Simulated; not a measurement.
SiNi$_{3}$, 64 atoms, a = 7.07 Å, b = 10.12 Å, c = 9.84 Å, α = 90.00°, β = 90.00°, γ = 90.00°.

Space group Fmm2 (the run itself found P1); a generated structure, not necessarily the stable one; computed without spin polarisation.

Theory: DFT PBE, scalar-relativistic, plane waves, PAW.

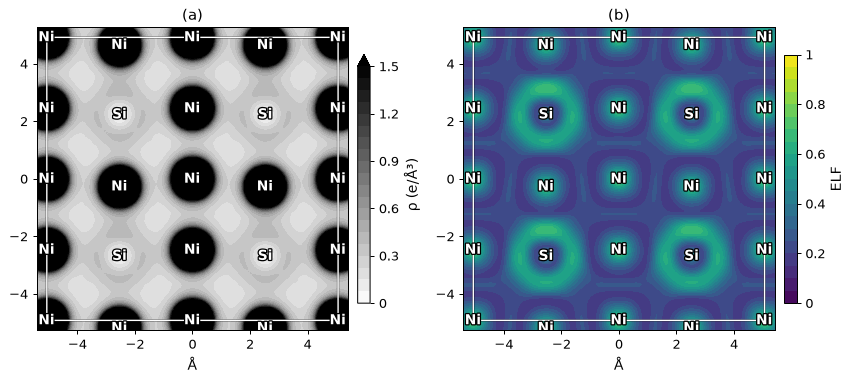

SiNi$_{3}$. (a) valence pseudo-density; (b) electron localisation function on the (100) plane of the conventional cell.

Core electrons are frozen (PAW), and the valence fields are smoothed inside the atomic spheres.

What does the map show?

Answer.
- The section cuts through Si and Ni sites.
- Si–Ni (2.43 Å): ρ is about 0.4 e/Å³ halfway; the ELF peaks at about 0.70 in the valence shell of Si, 0.9 Å from its nucleus, and is about 0.45 at the midpoint.
- Ni–Ni (2.45 Å): ρ at the midpoint is about 0.35 e/Å³; the ELF is about 0.25 at the midpoint: no localised pair shows between them.
- Si–Ni (2.51 Å): ρ is about 0.33 e/Å³ halfway; the ELF peaks at about 0.60 in the valence shell of Si, 0.9 Å from its nucleus, and is about 0.40 at the midpoint.
- Between the atoms the lowest density in this plane is 0.15 e/Å³.
- The features right at Ni lie inside the PAW spheres, where the map follows smoothed inner orbitals and isn't to be read closely.

Does the calculation make it a metal, or give it a gap?

Answer. It is gapless in this calculation (a metal or semimetal).

Run time: the PBE single point behind this (16 atoms in its input) took 3.9 min on 4 threads of Arm Neoverse V1, with a peak memory of 2.9 GiB. Command: `dft run input.yaml --threads 4 --pin off --max-ram 9216MiB --backend cpu --events-out ev --progress --plain --runs-dir out`. The host was shared with other jobs. The program was a development build.
